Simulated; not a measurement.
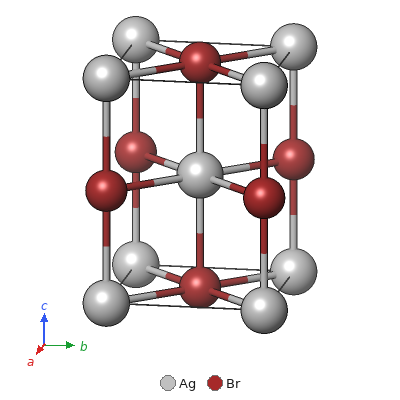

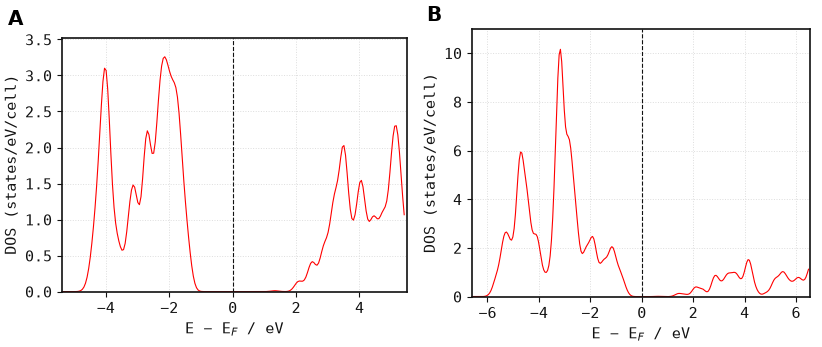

The first picture shows a structure, the second two computed total densities of states of different materials (energies from the Fermi level, put mid-gap where there is a gap; curves built from the levels of the k mesh are broadened by Gaussians of 0.3 to 0.4 eV). The structure was calculated with DFT, r2SCAN, plane waves, PAW, no spin polarisation.

Q: Which plot belongs to the structure shown?

A: B. The structure is AgBr, space group I4/mmm, 2 atoms in the cell, rocksalt type, epitaxial (xy) strain −1.0%, and the calculation gives a gap of 1.2 eV. The other plot: A is MgSe, space group I-4m2 (No. 119), 2 atoms in the cell, zincblende type, uniaxial (x) strain −0.7% (PBE, gap 2.7 eV).

Wall time of the runs with 2 atoms in the input: PBE single point, 1.7 s on 4 threads; r2SCAN single point, 3.6 s on 2 threads. The processor wasn't recorded. The times give a sense of scale, and aren't a controlled comparison. The program was a development build.
